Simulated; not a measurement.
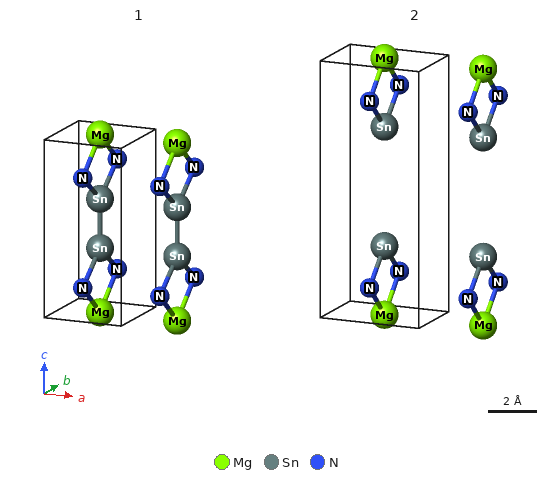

Two geometries of a crystal of MgSn2N2 (a generated structure, set up in Pmmm) (coarse preliminary run), drawn at one scale. One is the start of a relaxation, the other its converged end. The picture is a ball-and-stick view of the cell of the calculation, repeated 2 × 1 × 1 with one cell outlined, seen slightly off an axis.

The calculation used DFT PBE, scalar-relativistic, plane waves, PAW. Set-up: plane-wave cutoff 420 eV; k-point mesh 6 × 6 × 2; occupations gaussian; smearing width 0.1 eV; no spin polarisation; cell and atoms relaxed; force threshold 0.04 eV/Å; at most 70 steps.

### Which one is relaxed?

Structure 2 is the relaxed one. The energy falls by 5.720 eV per cell of the calculation in 13 accepted moves (16 points after the start). The largest force component goes from 15 to 0.0095 eV/Å. The pressure goes from 11.39 to 0.08 GPa. At 3 points the geometry stayed and the basis and grid were re-selected for the new cell (energy shift of 0.172 eV per cell of the calculation at most each time). The largest moves relative to the cell, 1.04 Å, are those of Sn atoms. By element the largest moves are Sn 1.04 Å, N 0.60 Å. Mg stays in place. The volume changes by +60.1 %, with a 3.522 → 4.505 Å (+27.9 %), b 3.565 → 3.089 Å (−13.3 %), c 7.654 → 11.054 Å (+44.4 %). Near-neighbour distances that change, for instance: Sn–Sn 2.116 → 5.129 Å, Mg–Sn 2.769 → 2.963 Å, Mg–N 2.306 → 2.161 Å, N–Sn 2.210 → 2.119 Å. Near contacts open: Sn–Sn (2.12 → 5.13 Å). Among the angles between lasting bonds that change: Sn–N–Sn 107.5° → 93.6°, N–Sn–N 107.5° → 93.6°, Mg–N–Sn 75.6° → 87.6°. The space group stays Pmmm (No. 47). Cost: 2.1 min on 1 thread of Intel(R) Xeon(R) Processor @ 2.70GHz, on a shared host, peak memory 0.48 GiB.
